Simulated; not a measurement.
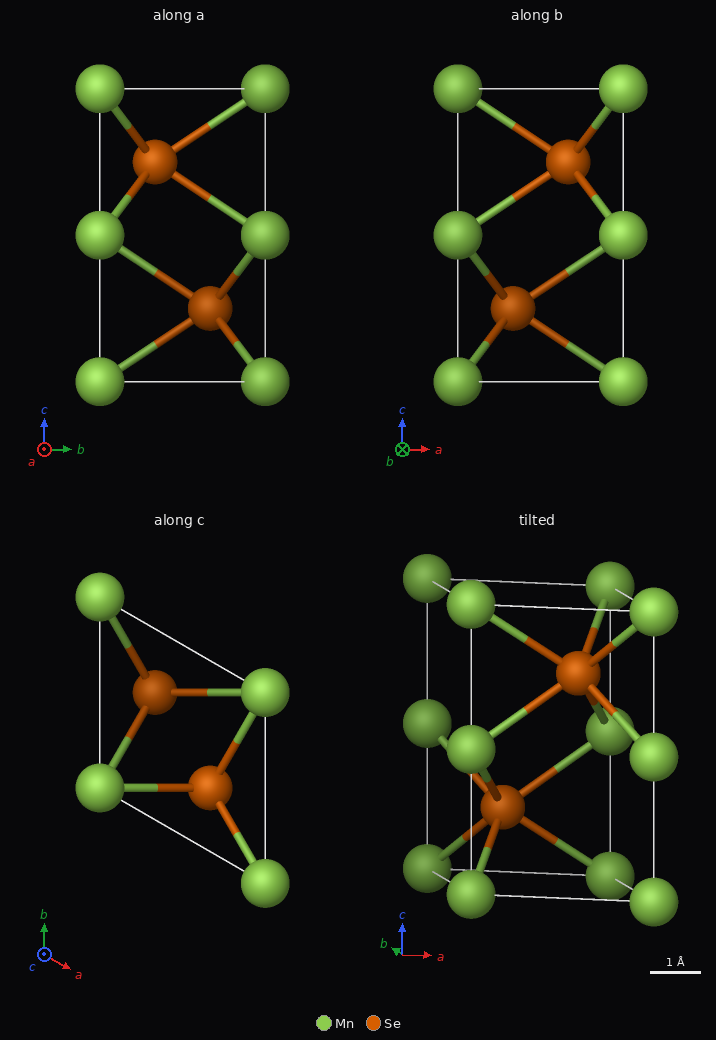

The crystal in a ball-and-stick representation, seen along the a axis, along the b axis, along the c axis and slightly off an axis. The edges of the conventional unit cell are marked.

Lattice parameters: a = 3.857 Å, b = 3.857 Å, c = 5.919 Å, α = 90.00°, β = 90.00°, γ = 120.00°. Put a along x and b in the xy plane.

Question: Set out the cell and atoms as a POSCAR file.

Answer:
```
Mn Se
1.0
     3.857    0.000    0.000
    -1.929    3.341    0.000
     0.000    0.000    5.919
Mn Se
2 2
Direct
  0.0000 0.0000 0.0000
  0.0000 0.0000 0.5000
  0.3333 0.6667 0.2500
  0.6667 0.3333 0.7500
```

The starting point was a structure type filled with these elements by a generator (whether the compound takes this form wasn't checked). The final geometry of a relaxation with DFT PBE, scalar-relativistic, plane waves, PAW is shown.

Run time: the PBE cell relaxation behind this (4 atoms in its input) took 1.8 min on 2 threads of Arm Neoverse V2, with a peak memory of 0.65 GiB. The host was shared with other jobs. The program was a development build.
